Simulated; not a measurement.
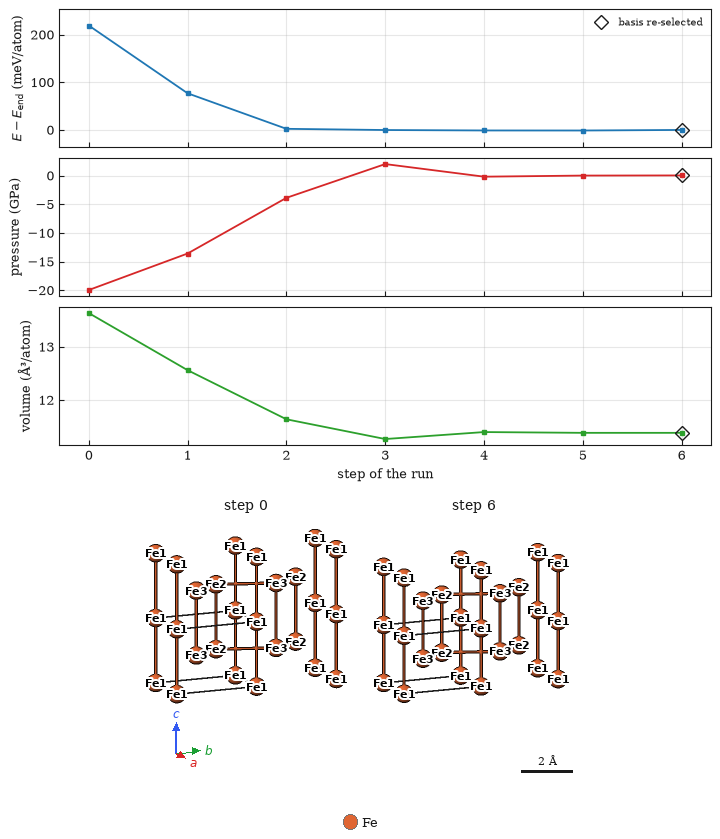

First and last geometry of a relaxation of crystalline Fe (built on the omega_191 type) (coarse preliminary run), with the history of the run. A ball-and-stick model of the cell of the calculation, repeated 1 × 2 × 2 with one cell outlined, seen slightly off an axis.

Case: omega type (P6/mmm, No. 191).

Method: DFT PBEsol, scalar-relativistic, plane waves, PAW. (plane-wave cutoff 420 eV; k-point mesh 6 × 6 × 6; occupations gaussian; smearing width 0.1 eV; collinear spin; cell and atoms relaxed; force threshold 0.04 eV/Å; at most 70 steps)

> What do the curves and the structures tell?

It converged. The atoms keep their places relative to the cell (all moves are under 0.005 Å). The drawn cell changes as follows: a = b 4.255 → 4.110 Å (−3.4 %), c 2.609 → 2.334 Å (−10.5 %); the volume changes by −16.5 %. Among the contacts that change: Fe1–Fe1 2.609 → 2.334 Å, Fe2–Fe3 2.457 → 2.373 Å. The space group stays P6/mmm (No. 191). Over 5 accepted moves (6 points after the start) the energy falls by 219 meV per atom. All forces vanish by symmetry, so only the cell relaxes. The pressure goes from −19.95 to 0.04 GPa. At 1 point the geometry stayed and the basis and grid were re-selected for the new cell (energy shift of 1.2 meV per atom at most each time).

Limits of the set-up: the k-point mesh may be coarse for a cell with partly filled bands.

The PBEsol cell relaxation behind this (3 atoms in its input) took 45 s of wall time on one thread (processor not recorded). The program was a development build.
